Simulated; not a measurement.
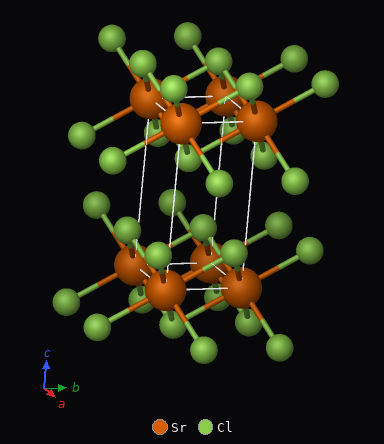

We look at a ball-and-stick model of the crystal slightly off an axis. Atoms at the boundary of the simulation cell (the box) are drawn once for each face, edge or corner they touch. Periodic images bonded to atoms of the box are shown as well.

```yaml
crystal:
  lattice:
    - [0.01562, -2.03621, 3.30335]
    - [1.11382, -1.70465, -3.30335]
    - [5.64607, 1.70465, 3.30335]
  atoms:
    - { symbol: Sr, position: [0.00000, 0.00000, 0.00000] }
    - { symbol: Cl, position: [0.75000, 0.25000, 0.75000] }
    - { symbol: Cl, position: [0.25000, 0.75000, 0.25000] }
```

The numbers come from an electronic-structure code, DFT, PAW plane waves, PBE, using an energy cutoff of 420 eV, an 8×8×4 sampling of the Brillouin zone, Gaussian smearing of 0.035 eV, no spin polarisation.

Q: What net charge does each kind of atom have (Bader)?

A: Sr +1.51 e; Cl -0.76 e.

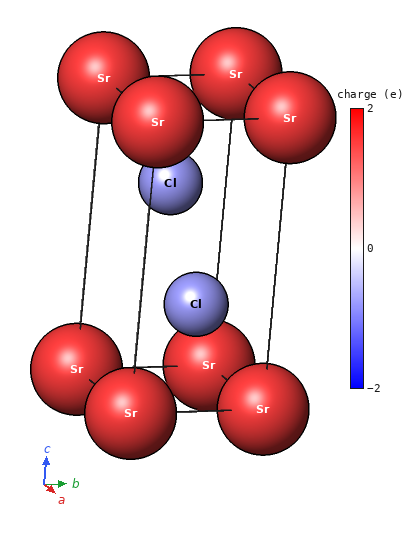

The atoms coloured by those charges.

The model is a generated cell, made by putting these elements into a known structure type (the compound may or may not exist in this form); its atoms and cell weren't optimised. A calculation with the program used it as input.

At this level of theory the cell isn't at rest (compressed, at 8 GPa), so its distances can differ from those at equilibrium, the more so the softer the solid.

The run behind this (3 atoms in its input) took 26 s on one thread (processor not recorded). The program was a development build.
